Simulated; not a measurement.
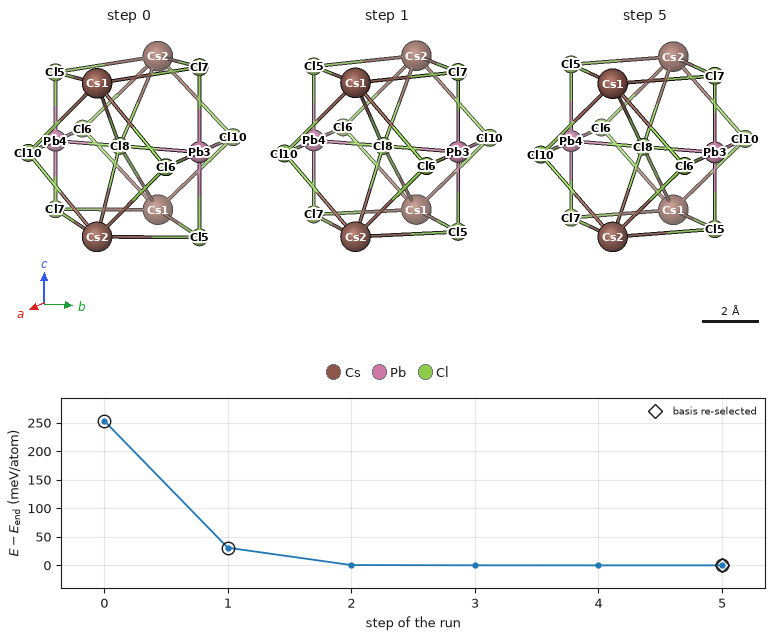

Frames of a relaxation of a crystal of CsPbCl3 (built on the CsInF3-225 type type), marked on the history of the run. Style: ball-and-stick. Shown: the atoms within 5.0 Å of the atom that moves most (axes of the conventional cell (4 times the calculation's cell)), slightly off an axis. Lengths and directions refer to the drawn axes.

The calculation used an electronic-structure code, DFT, PBEsol, plane waves, PAW. Settings: plane-wave cutoff 420 eV; k-point mesh 4 × 4 × 4; occupations fermi dirac; smearing width 0.03 eV; no spin polarisation; cell and atoms relaxed; force threshold 0.01 eV/Å; at most 120 steps.

Describe the path.

Answer. The largest moves relative to the cell, 0.30 Å, are those of Cl5, Cl6, Cl7, Cl8, Cl9 and Cl10. Cl8 goes along +b. Pb and Cs stay in place. Cell: a = b = c 11.258 → 11.235 Å (−0.2 %). Volume −0.6 %. Among the contacts that change: Pb3–Cl10 3.119 → 2.809 Å, Pb4–Cl10 2.510 → 2.809 Å, Cs1–Cl10 3.992 → 3.972 Å. Bond angles that change, for instance: Cs1–Cl8–Cs1 171.3° → 180.0°, Cs1–Cl8–Pb4 94.4° → 90.0°. The space group (tolerance 0.01 Å) goes from Fm-3m (No. 225) to Pm-3m (No. 221). The energy falls by 253 meV per atom in 4 accepted moves (5 points after the start). Largest force component: 2.8 eV/Å at the start, 0.00093 eV/Å at the end. The pressure goes from 2.66 to 0.01 GPa. At 1 point the geometry stayed and the basis and grid were re-selected for the new cell (energy shift of less than 0.05 meV per atom at most each time). The run took 5.1 s on 4 threads of AMD EPYC 9R45 96-Core Processor (Zen 5), with other jobs on the host, peak memory 0.99 GiB. Energy changes below include the shifts from bases selected anew. From step 0 to 1: Cl atoms move most (0.20 Å), volume +0.7 %, energy −223 meV per atom. From step 1 to 5: Cl atoms move most (0.11 Å), volume −1.3 %, energy −30.9 meV per atom.
